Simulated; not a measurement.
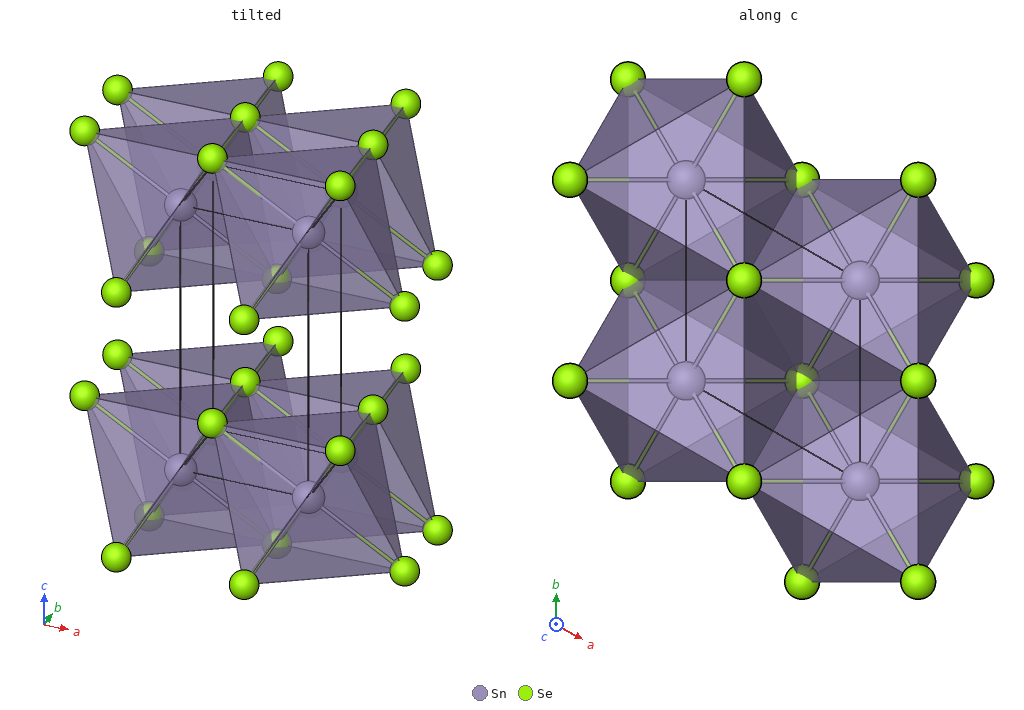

Shown here is a polyhedral view of the crystal, taken slightly off an axis and along the c axis. Lines trace the edges of the conventional unit cell. Some atoms of the next cells are drawn as well. Cell: a = 3.811 Å, b = 3.811 Å, c = 6.136 Å, α = 90.00°, β = 90.00°, γ = 120.00°.

Caption:

The stoichiometry is SnSe2. The atoms follow space group P-3m1 (No. 164); the Bravais lattice is primitive hexagonal. This arrangement goes by the name cadmium iodide (CdI₂, 1T) type. Content of the cell: 1 Sn, 2 Se (Z = 1). The polyhedra are SnSe6 octahedra; they share edges. The neighbours of Sn are six Se in an octahedral arrangement at about 2.7 Å. The neighbours of Se are three Sn in a trigonal pyramidal arrangement at about 2.7 Å. The contacts within bonding distance build SnSe2 layers parallel to (001).

The structure was taken from a structure as deposited in the Crystallography Open Database. Earlier steps of the study may have refined or changed the cell and positions. An electronic-structure calculation with the program was run on it.

Time and hardware: the run behind this (3 atoms in its input) took 19 s on one thread of Intel Xeon 6975P-C (Granite Rapids), with a peak memory of 0.75 GiB. The host was shared, so the time is rough. The program was a development build.
